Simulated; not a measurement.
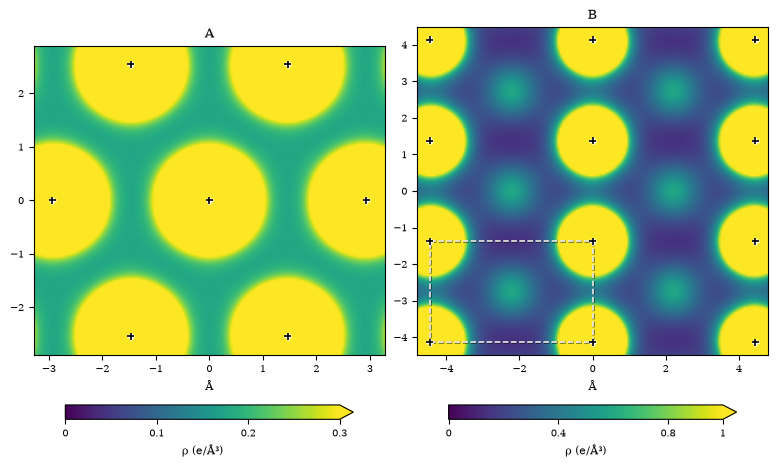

The valence pseudo-density of 2 systems, each on a plane through atoms (crosses mark nuclei in the plane).

Method: DFT, BLYP, plane waves (420 eV) with PAW, scalar-relativistic.

System 1: Ti, the (111) plane of the conventional cell. Space group Fm-3m; set up as Ti, fcc; a generated structure, not necessarily the stable one; computed without spin polarisation.

```cif
data_structure
_symmetry_space_group_name_H-M 'P 1'
_symmetry_Int_Tables_number 1
_cell_length_a 4.1466
_cell_length_b 4.1466
_cell_length_c 4.1466
_cell_angle_alpha 90.000
_cell_angle_beta 90.000
_cell_angle_gamma 90.000
_cell_volume 71.30
loop_
_atom_site_label
_atom_site_type_symbol
_atom_site_fract_x
_atom_site_fract_y
_atom_site_fract_z
_atom_site_occupancy
Ti1 Ti 0.00000 0.00000 0.00000 1
Ti2 Ti 0.50000 0.50000 0.00000 1
Ti3 Ti 0.50000 0.00000 0.50000 1
Ti4 Ti 0.00000 0.50000 0.50000 1
```

System 2: Ir, the (100) plane of the conventional cell. Space group P6/mmm; set up as Ir, omega (AlB2-type); a generated structure, not necessarily the stable one; a base cell at its own volume; computed without spin polarisation.

```
CELL_PARAMETERS angstrom
4.45207 0.00000 0.00000
-2.22604 3.85561 0.00000
0.00000 0.00000 2.75481
ATOMIC_POSITIONS crystal
Ir 0.00000 0.00000 0.00000
Ir 0.33333 0.66667 0.50000
Ir 0.66667 0.33333 0.50000
```

Question: Match each panel to its system.

Answer: Panel A is system 1, Ti: the plane holds Ti. Ti–Ti (2.93 Å): the density is about 0.18 e/Å³ at the midpoint. Panel B is system 2, Ir: the plane holds Ir. Ir–Ir (2.75 Å): the density is about 0.41 e/Å³ at the midpoint.

Cost: of two timed runs behind this, the shorter took 1.1 s of wall time and the longer 2.5 s, on 2 threads of Intel Xeon 6975P-C (Granite Rapids). Among them: BLYP equation of state, 2.5 s. The hosts were shared with other jobs. The program was a development build.
